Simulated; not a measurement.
## Run report: AlIn2As3, geometry relaxation (part 2 of 2)

Continued. System: AlIn2As3 (12 atoms in the cell). Method: DFT PBE, scalar-relativistic, plane waves, PAW, no spin polarisation; cutoff 420 eV, 12×12×2 k-mesh, Fermi–Dirac smearing of 0.15 eV. The structure was made by a generator, so it may or may not be a known phase.

Geometry of the input (Å; fractional positions):
```
4.2522  -0.0000  0.0000
-2.1261  3.6825  0.0000
0.0000  0.0000  21.0247
Al 0.3333  0.6667  0.6667
Al 0.6667  0.3333  0.1667
In 0.3333  0.6667  0.0038
In 0.3333  0.6667  0.3310
In 0.6667  0.3333  0.5038
In 0.6667  0.3333  0.8310
As 0.3333  0.6667  0.1316
As 0.3333  0.6667  0.4579
As 0.3333  0.6667  0.7850
As 0.6667  0.3333  0.2849
As 0.6667  0.3333  0.6316
As 0.6667  0.3333  0.9579
```

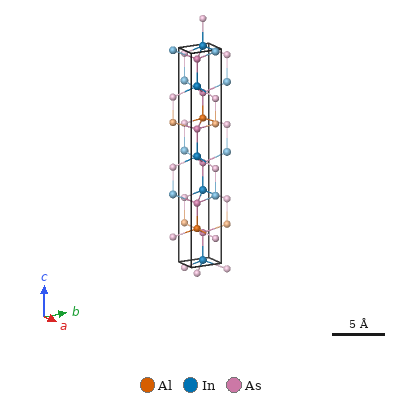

Figure 1. The geometry at step 3 of the log (ball-and-stick view of the cell of the calculation, seen slightly off an axis; neighbours outside the cell are drawn fainter).

### Output, continued
```
--- Forces (eV/Å), atoms counted from 1 ---
  atom   1  Al     0.00000000    -0.00000000    -0.00028628
  atom   2  Al    -0.00000000     0.00000000    -0.00028628
  atom   3  In     0.00000000    -0.00000000    -0.00007130
  atom   4  In     0.00000000    -0.00000000    -0.00014735
  atom   5  In    -0.00000000     0.00000000    -0.00007130
  atom   6  In    -0.00000000     0.00000000    -0.00014735
  atom   7  As     0.00000000    -0.00000000     0.00009213
  atom   8  As     0.00000000    -0.00000000     0.00011861
  atom   9  As     0.00000000     0.00000000     0.00029178
  atom  10  As    -0.00000000    -0.00000000     0.00029178
  atom  11  As    -0.00000000     0.00000000     0.00009213
  atom  12  As    -0.00000000     0.00000000     0.00011861
  max |Σ_I F_I| component: 4.81e-6 eV/Å
--- Stress (GPa, compression-positive) ---
       -0.000182       0.000000       0.000000
        0.000000      -0.000182      -0.000000
        0.000000      -0.000000       0.000689
  P = ⅓ Tr σ = 0.0001 GPa (0.001 kbar)
--- Band table (eV; the first three rows and the last of 38) ---
  k-point 0: bands = ["-28.0827", "-28.0827", "-28.0742", "-28.0742", "-28.0742", "-28.0742", "-28.0635", "-28.0635", "-28.0635", "-28.0635", "-27.9983", "-27.9983", "-27.9921", "-27.9921", "-27.9921", "-27.9921", "-27.9803", "-27.9803", "-27.9803", "-27.9803", "-27.9395", "-27.9395", "-27.9395", "-27.9395", "-27.9280", "-27.9280", "-27.9250", "-27.9250", "-27.9250", "-27.9250", "-7.4719", "-7.4716", "-7.4168", "-7.4165", "-7.4021", "-7.4021", "-7.4021", "-7.4021", "-7.3783", "-7.3783", "-7.3783", "-7.3783", "-7.3020", "-7.3020", "-7.3020", "-7.3020", "-7.2755", "-7.2755", "-7.2755", "-7.2755", "-4.7999", "-4.5877", "-4.5055", "-3.9371", "-3.9003", "-3.4940", "1.2651", "2.0663", "2.3700", "4.1081", "4.5790", "5.6501", "5.6501", "5.6937", "5.6937", "6.3175", "6.3175", "6.5114", "6.5114", "6.5881", "6.7582", "6.7582", "6.9239", "6.9239", "6.9663", "7.6994", "7.8992", "8.3045", "8.4199", "8.5809", "10.4672", "10.4672", "10.5664", "10.5664", "10.6962", "10.9200", "11.1549", "11.1549", "11.3951", "11.5179", "11.5179"]
  k-point 1: bands = ["-28.0827", "-28.0827", "-28.0742", "-28.0742", "-28.0742", "-28.0742", "-28.0635", "-28.0635", "-28.0635", "-28.0635", "-27.9983", "-27.9983", "-27.9921", "-27.9921", "-27.9921", "-27.9921", "-27.9803", "-27.9803", "-27.9803", "-27.9803", "-27.9395", "-27.9395", "-27.9395", "-27.9395", "-27.9280", "-27.9280", "-27.9250", "-27.9250", "-27.9250", "-27.9250", "-7.4718", "-7.4718", "-7.4167", "-7.4167", "-7.4021", "-7.4021", "-7.4021", "-7.4021", "-7.3783", "-7.3783", "-7.3783", "-7.3783", "-7.3020", "-7.3020", "-7.3020", "-7.3020", "-7.2755", "-7.2755", "-7.2755", "-7.2755", "-4.7368", "-4.7368", "-4.2565", "-4.2565", "-3.6193", "-3.6193", "1.5173", "1.5173", "3.1925", "3.1925", "5.5707", "5.5707", "5.6705", "5.6705", "5.6705", "5.6705", "6.3993", "6.3993", "6.3993", "6.3993", "6.8575", "6.8575", "6.8575", "6.8575", "7.6686", "7.6686", "8.0063", "8.0063", "8.4476", "8.4476", "10.5111", "10.5111", "10.5111", "10.5111", "10.7752", "10.7752", "11.3052", "11.3052", "11.3052", "11.3052", "11.9829"]
  k-point 2: bands = ["-28.0827", "-28.0827", "-28.0742", "-28.0742", "-28.0742", "-28.0742", "-28.0635", "-28.0635", "-28.0634", "-28.0634", "-27.9982", "-27.9982", "-27.9921", "-27.9921", "-27.9921", "-27.9921", "-27.9803", "-27.9803", "-27.9803", "-27.9803", "-27.9395", "-27.9395", "-27.9395", "-27.9395", "-27.9280", "-27.9280", "-27.9251", "-27.9250", "-27.9250", "-27.9250", "-7.4766", "-7.4765", "-7.4223", "-7.4214", "-7.4017", "-7.4004", "-7.3992", "-7.3992", "-7.3771", "-7.3769", "-7.3752", "-7.3752", "-7.3037", "-7.3037", "-7.3017", "-7.3017", "-7.2770", "-7.2770", "-7.2752", "-7.2752", "-4.7412", "-4.5334", "-4.4479", "-3.8855", "-3.8560", "-3.4533", "1.2992", "2.0666", "2.3773", "3.9888", "4.4439", "5.2063", "5.2336", "5.5501", "5.5992", "5.8029", "5.9386", "6.1230", "6.2046", "6.4010", "6.4189", "6.5918", "6.6648", "6.8489", "7.8202", "8.2046", "8.3368", "8.7741", "8.8427", "8.8746", "10.3211", "10.3399", "10.6103", "10.6699", "10.7368", "10.9700", "11.0676", "11.2892", "11.3215", "11.5962", "11.6766"]
  k-point 37: bands = ["-28.0823", "-28.0823", "-28.0744", "-28.0744", "-28.0743", "-28.0743", "-28.0632", "-28.0632", "-28.0631", "-28.0631", "-27.9980", "-27.9980", "-27.9923", "-27.9923", "-27.9921", "-27.9921", "-27.9801", "-27.9801", "-27.9800", "-27.9800", "-27.9394", "-27.9394", "-27.9393", "-27.9393", "-27.9278", "-27.9278", "-27.9251", "-27.9251", "-27.9250", "-27.9250", "-7.5329", "-7.5329", "-7.5213", "-7.5213", "-7.3760", "-7.3760", "-7.3598", "-7.3598", "-7.3529", "-7.3529", "-7.3451", "-7.3451", "-7.3072", "-7.3072", "-7.3038", "-7.3038", "-7.2811", "-7.2811", "-7.2790", "-7.2790", "-3.3234", "-3.3234", "-3.0524", "-3.0524", "-2.9273", "-2.9273", "1.3509", "1.3509", "1.5964", "1.5964", "1.6970", "1.6970", "3.1824", "3.1824", "3.7910", "3.7910", "4.5052", "4.5052", "4.5933", "4.5933", "4.6315", "4.6315", "5.4712", "5.4712", "8.9739", "8.9739", "9.5631", "9.5631", "10.3572", "10.3572", "10.7552", "10.7552", "11.3589", "11.3589", "12.1102", "12.1102", "12.5077", "12.5077", "12.8038", "12.8038", "12.8567"]
--- Relaxed structure (3 steps of the walk, 3 accepted, 1 SCFs on fresh bases) ---
  F+E_penalty+E_count = -52606.70830262 eV   max|allowed force component| = 2.922e-4 eV/Å   (the final SCF, on the basis selected at the relaxed cell)
  cell:  # Å, volume = 329.3078 Å³
    - [4.252473989815849, -2.8914262267222686e-8, 2.5819340934708792e-20]
    - [-2.126236969867439, 3.6827505185702254, -1.2909670310289726e-20]
    - [1.2766068131915163e-19, 2.871399767170398e-29, 21.02751838788696]
  atoms:
    - { symbol: Al, position: [0.3333333333333333, 0.6666666666666666, 0.6666842548165793] }
    - { symbol: Al, position: [0.6666666666666667, 0.3333333333333333, 0.16668425481657922] }
    - { symbol: In, position: [0.3333333333333333, 0.6666666666666666, 0.0038733695093251573] }
    - { symbol: In, position: [0.3333333333333333, 0.6666666666666666, 0.3309562017763699] }
    - { symbol: In, position: [0.6666666666666667, 0.3333333333333333, 0.5038733695093252] }
    - { symbol: In, position: [0.6666666666666667, 0.3333333333333333, 0.8309562017763701] }
    - { symbol: As, position: [0.3333333333333333, 0.6666666666666666, 0.13163973796431144] }
    - { symbol: As, position: [0.3333333333333333, 0.6666666666666666, 0.4579133117450873] }
    - { symbol: As, position: [0.3333333333333333, 0.6666666666666666, 0.7849331241883271] }
    - { symbol: As, position: [0.6666666666666667, 0.3333333333333333, 0.284933124188327] }
    - { symbol: As, position: [0.6666666666666667, 0.3333333333333333, 0.6316397379643115] }
    - { symbol: As, position: [0.6666666666666667, 0.3333333333333333, 0.9579133117450872] }
```

### Trajectory as extended XYZ (Å, eV, eV/Å), 4 frames, from step=1 to step=4
```
12
Lattice="4.2522 0.0000 0.0000 -2.1261 3.6825 0.0000 0.0000 0.0000 21.0247" Properties=species:S:1:pos:R:3:forces:R:3 step=1 energy=-52606.70829 pressure_GPa=0.02
Al    0.0000    2.4550   14.0172    0.0000   0.0000  -0.0041
Al    2.1261    1.2275    3.5049    0.0000   0.0000  -0.0041
In    0.0000    2.4550    0.0809    0.0000   0.0000   0.0037
In    0.0000    2.4550    6.9582    0.0000   0.0000   0.0017
In    2.1261    1.2275   10.5932    0.0000   0.0000   0.0037
In    2.1261    1.2275   17.4705    0.0000   0.0000   0.0017
As    0.0000    2.4550    2.7674    0.0000   0.0000   0.0020
As    0.0000    2.4550    9.6276    0.0000   0.0000  -0.0027
As    0.0000    2.4550   16.5033    0.0000   0.0000  -0.0007
As    2.1261    1.2275    5.9910    0.0000   0.0000  -0.0007
As    2.1261    1.2275   13.2798    0.0000   0.0000   0.0020
As    2.1261    1.2275   20.1399    0.0000   0.0000  -0.0027
12
Lattice="4.2526 0.0000 0.0000 -2.1263 3.6829 0.0000 0.0000 0.0000 21.0292" Properties=species:S:1:pos:R:3:forces:R:3 step=2 energy=-52606.70827 pressure_GPa=-0.01
Al    0.0000    2.4552   14.0195    0.0000   0.0000   0.0020
Al    2.1263    1.2276    3.5049    0.0000   0.0000   0.0020
In    0.0000    2.4552    0.0821    0.0000   0.0000  -0.0042
In    0.0000    2.4552    6.9597    0.0000   0.0000  -0.0010
In    2.1263    1.2276   10.5967    0.0000   0.0000  -0.0042
In    2.1263    1.2276   17.4743    0.0000   0.0000  -0.0010
As    0.0000    2.4552    2.7687    0.0000   0.0000  -0.0022
As    0.0000    2.4552    9.6295    0.0000   0.0000   0.0021
As    0.0000    2.4552   16.5060    0.0000   0.0000   0.0033
As    2.1263    1.2276    5.9914    0.0000   0.0000   0.0033
As    2.1263    1.2276   13.2833    0.0000   0.0000  -0.0022
As    2.1263    1.2276   20.1441    0.0000   0.0000   0.0021
12
Lattice="4.2525 0.0000 0.0000 -2.1262 3.6828 0.0000 0.0000 0.0000 21.0275" Properties=species:S:1:pos:R:3:forces:R:3 step=3 energy=-52606.70829 pressure_GPa=0.00
Al    0.0000    2.4552   14.0187    0.0000   0.0000  -0.0003
Al    2.1262    1.2276    3.5050    0.0000   0.0000  -0.0003
In    0.0000    2.4552    0.0814    0.0000   0.0000  -0.0001
In    0.0000    2.4552    6.9592    0.0000   0.0000  -0.0001
In    2.1262    1.2276   10.5952    0.0000   0.0000  -0.0001
In    2.1262    1.2276   17.4729    0.0000   0.0000  -0.0001
As    0.0000    2.4552    2.7681    0.0000   0.0000   0.0001
As    0.0000    2.4552    9.6288    0.0000   0.0000   0.0001
As    0.0000    2.4552   16.5052    0.0000   0.0000   0.0003
As    2.1262    1.2276    5.9914    0.0000   0.0000   0.0003
As    2.1262    1.2276   13.2818    0.0000   0.0000   0.0001
As    2.1262    1.2276   20.1425    0.0000   0.0000   0.0001
12
Lattice="4.2525 0.0000 0.0000 -2.1262 3.6828 0.0000 0.0000 0.0000 21.0275" Properties=species:S:1:pos:R:3:forces:R:3 step=4 energy=-52606.70830 pressure_GPa=0.00
Al    0.0000    2.4552   14.0187    0.0000   0.0000  -0.0003
Al    2.1262    1.2276    3.5050    0.0000   0.0000  -0.0003
In    0.0000    2.4552    0.0814    0.0000   0.0000  -0.0001
In    0.0000    2.4552    6.9592    0.0000   0.0000  -0.0001
In    2.1262    1.2276   10.5952    0.0000   0.0000  -0.0001
In    2.1262    1.2276   17.4729    0.0000   0.0000  -0.0001
As    0.0000    2.4552    2.7681    0.0000   0.0000   0.0001
As    0.0000    2.4552    9.6288    0.0000   0.0000   0.0001
As    0.0000    2.4552   16.5052    0.0000   0.0000   0.0003
As    2.1262    1.2276    5.9914    0.0000   0.0000   0.0003
As    2.1262    1.2276   13.2818    0.0000   0.0000   0.0001
As    2.1262    1.2276   20.1425    0.0000   0.0000   0.0001
```

Run time: the PBE cell relaxation behind this (12 atoms in its input) took 2.5 min (wall time) on 4 threads of Arm Neoverse V2, with a peak memory of 1.4 GiB. The command was `dft run input.yaml --threads 4 --pin off --max-ram 8192MiB --backend cpu --events-out ev --progress --plain --runs-dir out`. The host was shared, and the program was a development build.
